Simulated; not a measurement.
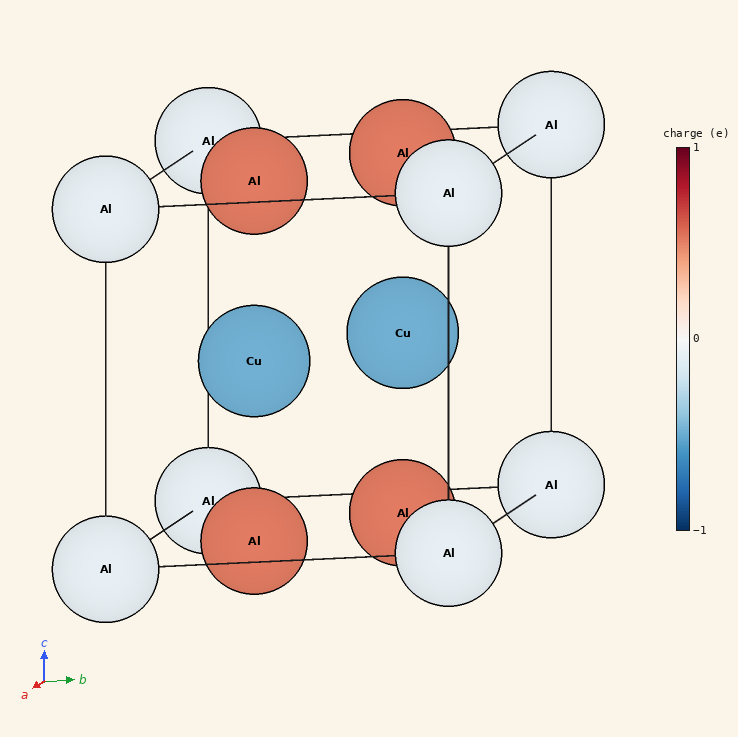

The image is a spheres-only drawing of a crystal, viewed slightly off an axis. The parallelepiped is the simulation cell. The atoms of this Al₃Cu₂ cell are coloured by their Bader charge.

Level of theory and settings: unnamed code, DFT PBE, scalar-relativistic, plane waves, PAW, a basis cut at 420 eV, k-grid 12×12×8, Gaussian smearing of 0.1 eV, no spin polarisation.

Who donates electrons here and who accepts them?

Answer. Most positive: Al; most negative: Cu. Charges: about Al -0.1 to +0.5 e; Cu -0.5 e.

Provenance: a random cell made by a generator, so it need not be a real form of the compound. Earlier steps of the study may have refined or changed the cell and positions. A calculation with the program used it as input.

The PBE single point behind this (5 atoms in its input) needed 81 s of wall time on one thread of Intel Xeon Platinum 8488C (Sapphire Rapids), with a peak memory of 0.66 GiB. The host was shared with other jobs. The program was a development build.
